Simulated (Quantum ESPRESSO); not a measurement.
Single-point calculation, with input and output: PtS2 (part 3 of 3)

PtS2 (C2/m, 3 atoms in the cell); Kohn-Sham DFT of a periodic cell, PBEsol, DFT+U, PseudoDojo 0.4 SR PBEsol stringent, spin-polarised (Quantum ESPRESSO 7.5); cutoff 1224.51 eV, 3×3×3 k-mesh, Gaussian smearing of 0.05 eV, collinear spins. The structure was built on a prototype by a generator; it need not be a known phase.

### What the program printed, continued
```
   -86.5995 -40.9826 -40.8015 -40.7177  -3.1587  -1.8950   4.3756   5.1822
     5.2173   6.0832   6.2964   7.4431   8.5034   8.6259   9.2984  12.9449
    13.0666  16.7626  17.7109  18.6687  18.8971  20.6554  21.8368  22.2809
    24.9660

          k = 0.3910-0.0000 0.2775 (  5090 PWs)   bands (ev):

   -86.5993 -40.9828 -40.8015 -40.7181  -3.2354  -1.8645   4.1241   5.0849
     5.3512   6.1612   6.5516   7.5310   7.7945   9.0918   9.4893  12.1463
    13.0794  17.0447  18.0707  19.8112  20.1351  21.0714  21.5467  22.1331
    24.3279

          k = 0.3910-0.0000-0.2770 (  5089 PWs)   bands (ev):

   -86.5993 -40.9826 -40.8015 -40.7182  -3.2422  -1.7510   3.9670   4.3486
     4.7744   6.5846   6.6031   7.9410   9.1735   9.6902  10.5661  10.9687
    11.5042  15.7832  17.2814  19.9653  20.6325  22.7675  22.8761  23.6615
    24.0587

          k =-0.0000-0.6378-0.0000 (  5093 PWs)   bands (ev):

   -86.5992 -40.9836 -40.8066 -40.7173  -2.4481  -2.4430   4.1218   4.6490
     4.9194   6.2643   6.2843   7.2213   9.0741   9.9037  10.0916  11.2231
    11.4568  15.5226  18.9164  19.3172  19.8548  22.1893  23.0403  24.2742
    25.1853

          k =-0.0000-0.6378 0.2773 (  5094 PWs)   bands (ev):

   -86.5988 -40.9835 -40.8065 -40.7176  -2.7102  -2.2157   4.2084   4.3777
     5.2098   6.3129   6.7683   7.2956   7.8242   8.8456   8.9949  12.6822
    13.4093  17.3550  18.5765  19.5049  19.8245  21.7993  22.1259  22.3366
    24.2069

          k =-0.0000-0.6378-0.2773 (  5094 PWs)   bands (ev):

   -86.5988 -40.9835 -40.8066 -40.7176  -2.7102  -2.2157   4.2090   4.3774
     5.2100   6.3131   6.7670   7.2959   7.8243   8.8470   8.9940  12.6817
    13.4096  17.3551  18.5768  19.5044  19.8249  21.7994  22.1258  22.3362
    24.2066

 ------ SPIN DOWN ----------

          k = 0.0000 0.0000 0.0000 (  5103 PWs)   bands (ev):

   -85.9746 -40.2194 -40.0509 -40.0052  -2.9932   0.9708   4.5205   5.5804
     5.6553   7.9699   8.0908   9.8923  10.9042  11.8264  12.5180  12.9408
    13.5273  15.8168  17.0548  18.6148  21.0624  23.8820  24.1353  24.4827
    25.3240

          k = 0.0000 0.0000 0.2773 (  5091 PWs)   bands (ev):

   -85.9754 -40.2194 -40.0508 -40.0056  -2.3398  -0.5934   5.6820   5.8156
     6.2442   7.8976   7.9253   9.8007  10.2823  10.5848  11.1766  14.4147
    14.5955  17.0531  18.8950  18.9613  20.0829  22.0436  22.0708  22.3919
    24.1616

          k = 0.1955 0.3189 0.0001 (  5099 PWs)   bands (ev):

   -85.9747 -40.2243 -40.0566 -40.0050  -1.9624  -0.1915   5.6958   5.7609
     6.3015   7.8211   7.9330   8.5873   9.5584   9.9357  10.4494  13.6327
    14.8623  18.2851  18.8946  20.0057  20.6867  21.3465  22.6082  23.4552
    25.6828

          k = 0.1955 0.3189 0.2774 (  5089 PWs)   bands (ev):

   -85.9746 -40.2244 -40.0566 -40.0054  -1.8328  -0.1596   4.4636   5.7616
     6.1026   7.5810   8.1141   8.8635  10.5481  11.0556  12.2882  12.6016
    13.1975  16.8235  17.4741  20.7693  21.8520  23.1511  24.1068  24.7365
    25.6436

          k = 0.1955 0.3189-0.2771 (  5092 PWs)   bands (ev):

   -85.9747 -40.2243 -40.0566 -40.0054  -1.3278  -0.9470   5.2877   5.9016
     6.1455   7.7178   7.9114   9.0423   9.6629  10.0351  10.6324  14.2658
    14.7610  17.4803  18.5914  20.5321  21.2611  21.4001  22.9179  23.8922
    24.8035

          k = 0.1955-0.3189 0.0001 (  5099 PWs)   bands (ev):

   -85.9747 -40.2243 -40.0566 -40.0050  -1.9625  -0.1917   5.6929   5.7597
     6.3013   7.8197   7.9382   8.5870   9.5590   9.9371  10.4482  13.6323
    14.8624  18.2850  18.8944  20.0056  20.6868  21.3463  22.6082  23.4554
    25.6828

          k = 0.1955-0.3189 0.2774 (  5089 PWs)   bands (ev):

   -85.9746 -40.2244 -40.0566 -40.0053  -1.8330  -0.1593   4.4604   5.7615
     6.1015   7.5824   8.1178   8.8620  10.5489  11.0558  12.2880  12.6006
    13.1976  16.8235  17.4739  20.7692  21.8523  23.1512  24.1068  24.7365
    25.6436

          k = 0.1955-0.3189-0.2771 (  5092 PWs)   bands (ev):

   -85.9747 -40.2243 -40.0566 -40.0054  -1.3278  -0.9474   5.2844   5.9017
     6.1458   7.7191   7.9128   9.0417   9.6629  10.0365  10.6318  14.2657
    14.7610  17.4802  18.5912  20.5323  21.2612  21.3999  22.9178  23.8925
    24.8037

          k = 0.3910-0.0000 0.0003 (  5054 PWs)   bands (ev):

   -85.9743 -40.2295 -40.0543 -40.0054  -1.8086  -0.2064   5.4136   6.2332
     6.8494   7.3609   7.3805   8.5792   9.6809   9.7086  10.5842  14.4453
    14.4802  17.7130  18.5628  19.5917  19.6758  21.4496  22.7150  23.2413
    26.0631

          k = 0.3910-0.0000 0.2775 (  5090 PWs)   bands (ev):

   -85.9743 -40.2297 -40.0543 -40.0058  -1.6915  -0.3780   5.3152   6.4291
     6.6470   7.3580   7.5914   8.5914   8.9693  10.2221  10.7849  13.5619
    14.4384  17.9781  19.0256  20.8428  21.0731  21.9159  22.4617  23.1325
    25.2602

          k = 0.3910-0.0000-0.2770 (  5089 PWs)   bands (ev):

   -85.9742 -40.2295 -40.0543 -40.0059  -1.6660  -0.3162   5.1145   5.5783
     6.4281   7.5672   7.5964   8.9524  10.2670  10.9693  11.8619  12.3722
    12.9269  16.7545  18.2097  20.8319  21.5453  23.5411  23.8399  24.6268
    25.0738

          k =-0.0000-0.6378-0.0000 (  5093 PWs)   bands (ev):

   -85.9742 -40.2300 -40.0592 -40.0051  -0.8951  -0.8656   5.1383   5.8601
     6.2883   7.4309   7.5111   8.1194  10.2407  11.1559  11.3436  12.6301
    12.8263  16.4853  19.7919  20.1851  20.7419  23.0252  24.1328  25.4864
    26.1072

          k =-0.0000-0.6378 0.2773 (  5094 PWs)   bands (ev):

   -85.9738 -40.2300 -40.0591 -40.0054  -1.0877  -0.6173   5.3008   5.5699
     6.1733   7.6357   8.1791   8.3643   8.8850   9.9138  10.1729  14.2023
    14.8598  18.4334  19.4542  20.4360  20.6519  22.7712  23.1068  23.3379
    25.2078

          k =-0.0000-0.6378-0.2773 (  5094 PWs)   bands (ev):

   -85.9738 -40.2300 -40.0591 -40.0054  -1.0877  -0.6172   5.2987   5.5708
     6.1733   7.6367   8.1797   8.3643   8.8860   9.9125  10.1725  14.2023
    14.8599  18.4333  19.4540  20.4361  20.6518  22.7714  23.1069  23.3379
    25.2079

     the spin up/dw Fermi energies are    14.1704   10.0138 ev

!    total energy              =    -304.80053798 Ry
     estimated scf accuracy    <       0.00000027 Ry
     smearing contrib. (-TS)   =      -0.00014329 Ry
     internal energy E=F+TS    =    -304.80039468 Ry

     The total energy is F=E-TS. E is the sum of the following terms:
     one-electron contribution =    -119.48105821 Ry
     hartree contribution      =      73.02016800 Ry
     xc contribution           =     -59.94108259 Ry
     ewald contribution        =    -198.49038550 Ry
     Hubbard energy            =       0.09196361 Ry

     total magnetization       =     4.00 Bohr mag/cell
     absolute magnetization    =     4.00 Bohr mag/cell

     convergence has been achieved in  54 iterations

     Forces acting on atoms (cartesian axes, Ry/au):

     atom    1 type  1   force =     0.00000107   -0.00000249   -0.00000097
     atom    2 type  2   force =    -0.02883674    0.00000682    0.00315801
     atom    3 type  2   force =     0.02883567   -0.00000433   -0.00315705

     Total force =     0.041024     Total SCF correction =     0.000295

=------------------------------------------------------------------------------=
   JOB DONE.
=------------------------------------------------------------------------------=
```

### File start.out
```
[... set-up as in the main run ...]
     Self-consistent Calculation

     iteration #  1     ecut=    90.00 Ry     beta= 0.30
     Davidson diagonalization with overlap
     ethr =  1.00E-02,  avg # of iterations =  7.2

     =================== HUBBARD OCCUPATIONS ===================
     ------------------------ ATOM    1 ------------------------
     Tr[ns(  1)] (up, down, total) =   4.94757  3.30104  8.24862
     Atomic magnetic moment for atom   1 =   1.64653
     SPIN  1
     eigenvalues:
       0.982  0.989  0.991  0.993  0.994
     eigenvectors (columns):
       0.108 -0.003  0.715  0.012  0.691
      -0.737 -0.002  0.524  0.000 -0.427
       0.001  0.126 -0.006  0.992 -0.010
      -0.667  0.004 -0.463  0.003  0.583
       0.001  0.992  0.006 -0.126 -0.000
     occupation matrix ns (before diag.):
       0.992 -0.000  0.000  0.002 -0.000
      -0.000  0.986  0.000 -0.005  0.000
       0.000  0.000  0.993 -0.000 -0.000
       0.002 -0.005 -0.000  0.988  0.000
      -0.000  0.000 -0.000  0.000  0.989
     SPIN  2
     eigenvalues:
       0.560  0.640  0.675  0.708  0.718
     eigenvectors (columns):
       0.000 -0.118  0.736  0.001  0.667
       0.000 -0.298  0.615 -0.000 -0.731
       0.047  0.000  0.000 -0.999  0.001
       0.000  0.947  0.285  0.000 -0.146
       0.999 -0.000 -0.000  0.047 -0.000
     occupation matrix ns (before diag.):
       0.694 -0.022  0.000 -0.000 -0.000
      -0.022  0.695 -0.000  0.014 -0.000
       0.000 -0.000  0.707 -0.000 -0.007
      -0.000  0.014 -0.000  0.644 -0.000
      -0.000 -0.000 -0.007 -0.000  0.561

     Number of occupied Hubbard levels =    8.2486

     Magnetic moment per site  (integrated on atomic sphere of radius R)
     atom   1 (R=0.262)  charge= 13.5654  magn=  1.9401
     atom   2 (R=0.262)  charge=  4.0993  magn=  0.5453
     atom   3 (R=0.262)  charge=  4.0992  magn=  0.5452

[... levels at each k point ...]
     the spin up/dw Fermi energies are    14.0690   10.4875 ev

!    total energy              =    -304.30941392 Ry
     estimated scf accuracy    <       0.62558101 Ry
     smearing contrib. (-TS)   =      -0.00029733 Ry
     internal energy E=F+TS    =    -304.30911659 Ry

     The total energy is F=E-TS. E is the sum of the following terms:
     one-electron contribution =    -110.47238415 Ry
     hartree contribution      =      63.59458686 Ry
     xc contribution           =     -59.11104429 Ry
     ewald contribution        =    -198.49038550 Ry
     Hubbard energy            =       0.17011049 Ry

     total magnetization       =     4.00 Bohr mag/cell
     absolute magnetization    =     4.00 Bohr mag/cell

     convergence has been achieved in   1 iterations

=------------------------------------------------------------------------------=
   JOB DONE.
=------------------------------------------------------------------------------=
```

### File occup.txt
```
 1.0000  0.0000  0.0000  0.0000  0.0000
 0.0000  1.0000  0.0000  0.0000  0.0000
 0.0000  0.0000  1.0000  0.0000  0.0000
 0.0000  0.0000  0.0000  1.0000  0.0000
 0.0000  0.0000  0.0000  0.0000  1.0000
 0.0403 -0.0231  0.0217 -0.0078  0.1939
-0.0231  0.0132 -0.0124  0.0044 -0.1110
 0.0217 -0.0124  0.0117 -0.0042  0.1046
-0.0078  0.0044 -0.0042  0.0015 -0.0373
 0.1939 -0.1110  0.1046 -0.0373  0.9333
 0.0000  0.0000  0.0000  0.0000  0.0000
 0.0000  0.0000  0.0000  0.0000  0.0000
 0.0000  0.0000  0.0000  0.0000  0.0000
 0.0000  0.0000  0.0000  0.0000  0.0000
 0.0000  0.0000  0.0000  0.0000  0.0000
 0.0000  0.0000  0.0000  0.0000  0.0000
 0.0000  0.0000  0.0000  0.0000  0.0000
 0.0000  0.0000  0.0000  0.0000  0.0000
 0.0000  0.0000  0.0000  0.0000  0.0000
 0.0000  0.0000  0.0000  0.0000  0.0000
 0.0000  0.0000  0.0000  0.0000  0.0000
 0.0000  0.0000  0.0000  0.0000  0.0000
 0.0000  0.0000  0.0000  0.0000  0.0000
 0.0000  0.0000  0.0000  0.0000  0.0000
 0.0000  0.0000  0.0000  0.0000  0.0000
 0.0000  0.0000  0.0000  0.0000  0.0000
 0.0000  0.0000  0.0000  0.0000  0.0000
 0.0000  0.0000  0.0000  0.0000  0.0000
 0.0000  0.0000  0.0000  0.0000  0.0000
 0.0000  0.0000  0.0000  0.0000  0.0000
```

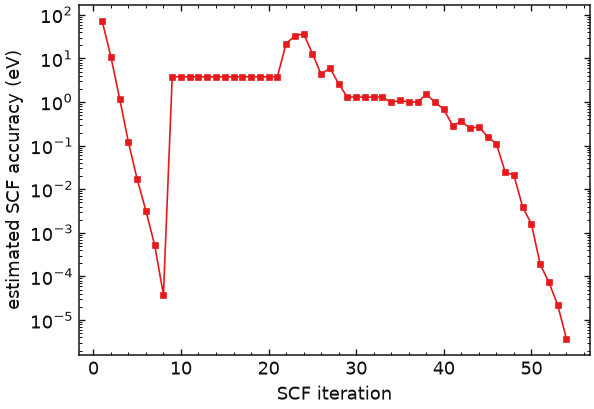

Figure 1. Convergence of the self-consistent field: estimated SCF accuracy against the iteration. The field takes 54 iterations in all.

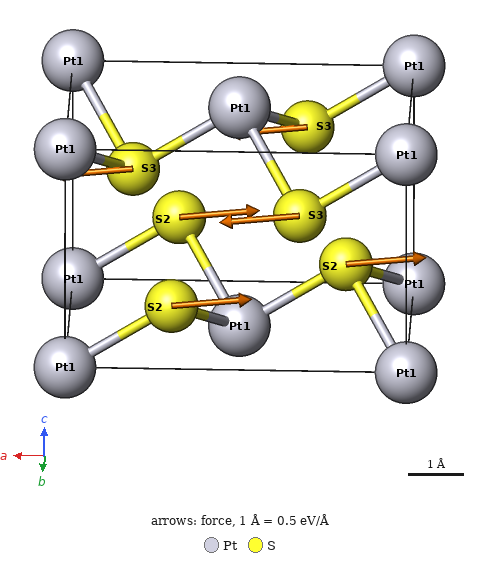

Figure 2. Forces on the atoms as orange arrows (ball-and-stick view of the cell 2 times as large as that of the calculation, set on its symmetry axes, seen at an oblique angle; atoms are numbered from 1 in the order of the input). The largest act on S2, S3 (0.75 eV/Å). 

The run was set up as follows.

### The input
```
&CONTROL
  calculation = 'scf'
  prefix = 'pwscf'
  outdir = './tmp'
  pseudo_dir = './pseudo'
  tprnfor = .true.
  disk_io = 'nowf'
/
&SYSTEM
  ibrav = 0
  nat = 3
  ntyp = 2
  ecutwfc = 90
  nbnd = 25
  occupations = 'smearing'
  smearing = 'gaussian'
  degauss = 0.00367493
  nspin = 2
  starting_magnetization(1) = 0.2222
  starting_magnetization(2) = 0
  tot_magnetization = 4
  nosym = .true.
/
&ELECTRONS
  conv_thr = 7.5d-07
  electron_maxstep = 100
  mixing_beta = 0.3
  mixing_ndim = 12
  startingpot = 'file'
  mixing_fixed_ns = 8
/
ATOMIC_SPECIES
Pt   195.0840 Pt.upf
S     32.0600 S.upf
CELL_PARAMETERS angstrom
   3.1165126000   -1.9104842100    0.0000000000
   3.1165126000    1.9104842100    0.0000000000
  -0.0030682400    0.0000000000    4.3949362900
ATOMIC_POSITIONS crystal
Pt     0.0000000000    0.0000000000    0.0000000000
S      0.6879000000    0.6879000000    0.2889000000
S      0.3121000000    0.3121000000    0.7111000000
K_POINTS automatic
3 3 3 0 0 0
HUBBARD {atomic}
U Pt-5d 4.0
```

### File start.in
```
&CONTROL
  calculation = 'scf'
  prefix = 'pwscf'
  outdir = './tmp'
  pseudo_dir = './pseudo'
  disk_io = 'nowf'
/
&SYSTEM
  ibrav = 0
  nat = 3
  ntyp = 2
  ecutwfc = 90
  nbnd = 25
  occupations = 'smearing'
  smearing = 'gaussian'
  degauss = 0.00367493
  nspin = 2
  starting_magnetization(1) = 0.2222
  starting_magnetization(2) = 0
  tot_magnetization = 4
  nosym = .true.
/
&ELECTRONS
  conv_thr = 7.5d-07
  electron_maxstep = 1
  mixing_beta = 0.3
  mixing_ndim = 12
  scf_must_converge = .false.
/
ATOMIC_SPECIES
Pt   195.0840 Pt.upf
S     32.0600 S.upf
CELL_PARAMETERS angstrom
   3.1165126000   -1.9104842100    0.0000000000
   3.1165126000    1.9104842100    0.0000000000
  -0.0030682400    0.0000000000    4.3949362900
ATOMIC_POSITIONS crystal
Pt     0.0000000000    0.0000000000    0.0000000000
S      0.6879000000    0.6879000000    0.2889000000
S      0.3121000000    0.3121000000    0.7111000000
K_POINTS automatic
3 3 3 0 0 0
HUBBARD {atomic}
U Pt-5d 4.0
```

Launch command:
```bash
OMP_NUM_THREADS=1 pw.x -in start.in > start.out
cp occup.txt tmp/pwscf.save/occup.txt
OMP_NUM_THREADS=1 pw.x -in pw.in > pw.out
```

### Key numbers

| quantity | value |
| --- | --- |
| outcome | converged |
| space group (tolerance 0.01 Å) | C2/m (12) |
| electrons treated | 30 |
| free energy | −4147.0226 eV |
| net moment of the cell (fixed by the input) | 4.00 μB |
| integrated absolute moment | 4.00 μB |
| largest force (length of the vector) | 0.746 eV/Å |
| hardware | 1 thread of Arm Neoverse V1, 24 GiB of memory available, shared host |
| wall time | 9 min |
| peak memory | 0.18 GiB |

### Remarks

Notes on the run: negative rho. Points of doubt noted for this run: coarse mesh. Spin–orbit coupling is left out, which matters for Pt. The k-point mesh is coarse for a cell of this size, so the results may not be converged.
